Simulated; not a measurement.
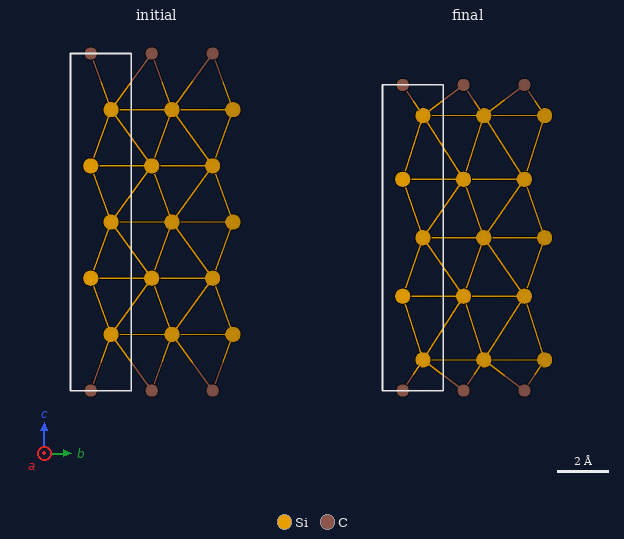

The structure of a crystal of Si5C (a generated structure, set up in P-6m2) (coarse preliminary run) before (left) and after (right) a relaxation, at one scale.

A ball-and-stick model of the cell of the calculation, repeated 1 × 3 × 1 with one cell outlined, seen along the a axis.

All numbers below come from DFT PBE, scalar-relativistic, plane waves, PAW.

The input:
```yaml
crystal:
  lattice:
    - [2.77651066, 0.0, 0.0]
    - [-1.38825533, 2.40452877, 0.0]
    - [0.0, 0.0, 13.30012258]
  atoms:
    - { symbol: Si, position: [0.33333333, 0.66666667, 0.83333333] }
    - { symbol: Si, position: [0.33333333, 0.66666667, 0.16666667] }
    - { symbol: Si, position: [0.33333333, 0.66666667, 0.5] }
    - { symbol: Si, position: [0.66666667, 0.33333333, 0.33333333] }
    - { symbol: Si, position: [0.66666667, 0.33333333, 0.66666667] }
    - { symbol: C, position: [0.66666667, 0.33333333, 0.0] }
basis:
  ecutwfc: 420
kpoints:
  mp_grid: { grid: [6, 6, 2] }
hamiltonian:
  xc: pbe
scf:
  occupations: { method: gaussian, width: 0.1 }
  lower_state_search: "off"
output:
  forces: true
  stress: true
  eigenvalues: true
relax:
  adjacent_minimum: "off"
  f_tol: 0.04
  max_steps: 70
  cell: { stress_tol: 0.4 }
```

Command:
```bash
dft run input.yaml --threads 1 --pin off --max-ram 2560MiB --backend cpu --events-out ev --progress --plain --runs-dir out
```

### Describe what moved and what it gained.

The energy falls by 597 meV per atom in 9 accepted moves (11 points after the start). The largest force component goes from 1.4 to 0.036 eV/Å. The pressure goes from −8.67 to −0.05 GPa. The line search rejected the trial step at point 9 of the run, counted from 0. At 1 point the geometry stayed and the basis and grid were re-selected for the new cell (energy shift of 0.3 meV per atom at most each time). The largest moves relative to the cell, 0.80 Å, are those of Si1 and Si2. Si1 goes along +c. C stays in place. The volume changes by −9.7 %, with a = b 2.777 → 2.771 Å (−0.2 %), c 13.300 → 12.060 Å (−9.3 %). Some distances before and after: Si1–Si2 4.433 → 2.421 Å, Si1–C6 2.736 → 2.006 Å, Si1–Si5 2.736 → 2.979 Å, Si3–Si4 2.736 → 2.807 Å. The space group stays P-6m2 (No. 187).

Limits of the set-up: the k-point mesh may be coarse for a cell with partly filled bands.

Time and hardware: the PBE cell relaxation behind this (6 atoms in its input) needed 67 s on one thread of Intel Xeon at 2.5 GHz (Skylake/Cascade Lake), with a peak memory of 0.35 GiB. The host was shared, and the program was a development build.
